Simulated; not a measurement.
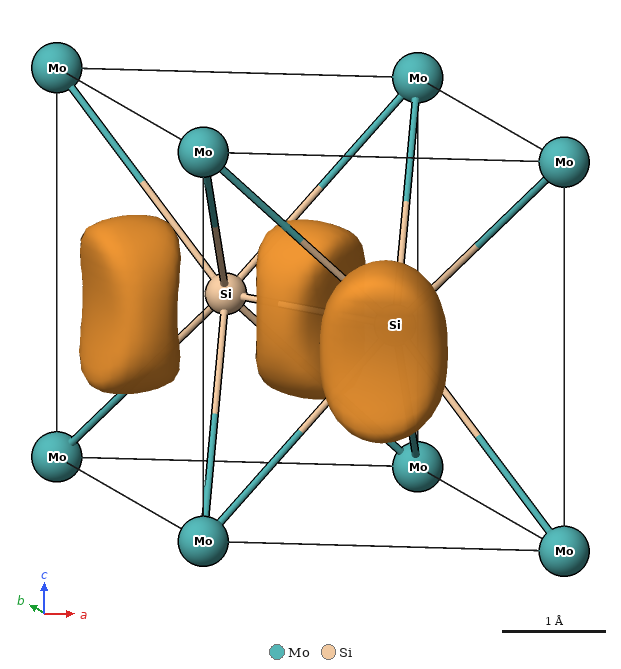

Figure 1: Si2Mo. Isosurface of the electron localisation function at 0.7 (orange), seen slightly off an axis. Only the valence region is drawn (cores and ρ < 0.01 e/Å³ removed). Sticks mark near contacts.

Space group P6/mmm; built by placing these elements on a known structure type; computed pressure about 20 GPa in this cell; computed without spin polarisation.

Method: DFT, PAW plane waves, r2SCAN.

In a PAW calculation such maps are meaningful between the atoms, not at the nuclei.

Question: Describe the localisation domains.

Answer: At this value the surface marks out three regions between bonded Si–Si atoms, counted in one cell of 3 atoms. Any copies at cell faces, edges or corners count once.

Values along some short contacts:
Si–Si (2.05 Å): the ELF peaks at about 0.90 between the atoms. Si–Mo (2.84 Å): the ELF peaks at about 0.60 in the valence shell of Si, 1.0 Å from its nucleus, and drops to about 0.20 between the two atoms (no localised pair shows between them).

Question: Does the calculation give a band gap?

Answer: It is metallic or semimetallic at this level of theory: no gap opens.

The run behind this (3 atoms in its input) took 92 s (wall time) on one thread of Intel Xeon Platinum 8488C (Sapphire Rapids). Launch command: `dft run input.yaml --threads 1 --pin off --max-ram 2560MiB --backend cpu --events-out ev --progress --plain --runs-dir out`. The host was shared, and the program was a development build.
